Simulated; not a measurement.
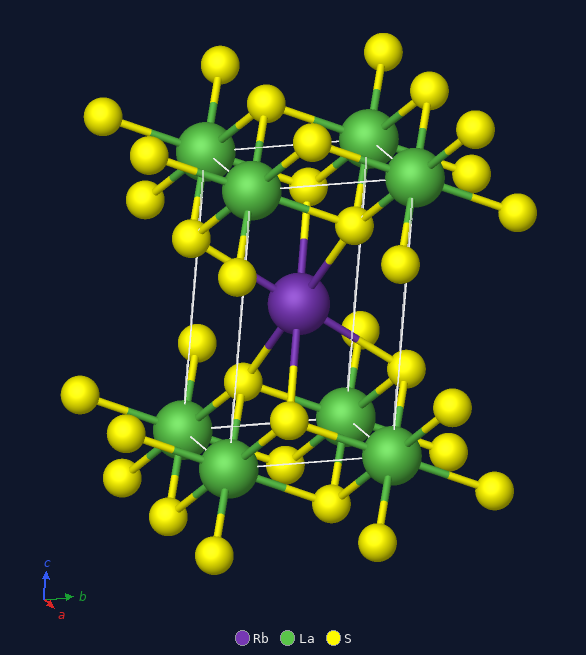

Ball-and-stick representation of a periodic structure, projected slightly off an axis. The cell (the run's own, in a reduced setting) is drawn as a box. Some neighbours outside the box are added.

```yaml
crystal:
  lattice:
    - [-2.16401, 3.74818, 0.00000]
    - [-4.32803, 0.00000, 0.00000]
    - [-2.16401, 1.24939, 7.68287]
  atoms:
    - { symbol: Rb, position: [0.50000, 0.50000, 0.50000] }
    - { symbol: La, position: [0.00000, 0.00000, 0.00000] }
    - { symbol: S, position: [0.73249, 0.73249, 0.80254] }
    - { symbol: S, position: [0.26751, 0.26751, 0.19746] }
```

Results below were computed with an electronic-structure code, DFT PBE, scalar-relativistic, plane waves, PAW; the settings were a cutoff energy of 420 eV, k-points about 0.17 Å⁻¹ apart, Gaussian smearing of 0.05 eV, no spin polarisation.

How charged are the atoms, by the Bader scheme?

Rb +0.79 e; La +1.85 e; S -1.32 e.

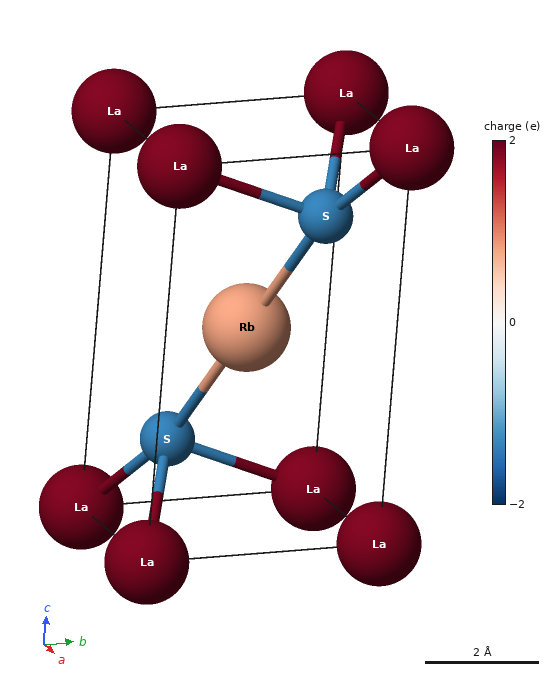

The atoms coloured by those charges.

The initial geometry was a structure type known for this compound. Earlier steps of the study may have refined or changed the cell and positions. The program was used for an electronic-structure calculation on it.

The PBE single point behind this (4 atoms in its input) took 55 s of wall time on 2 threads of Arm Neoverse V1, with a peak memory of 0.99 GiB. The command was `dft run input.yaml --threads 2 --pin off --max-ram 2662MiB --backend cpu --events-out ev --progress --plain --runs-dir out`. The host was shared with other jobs. The program was a development build.
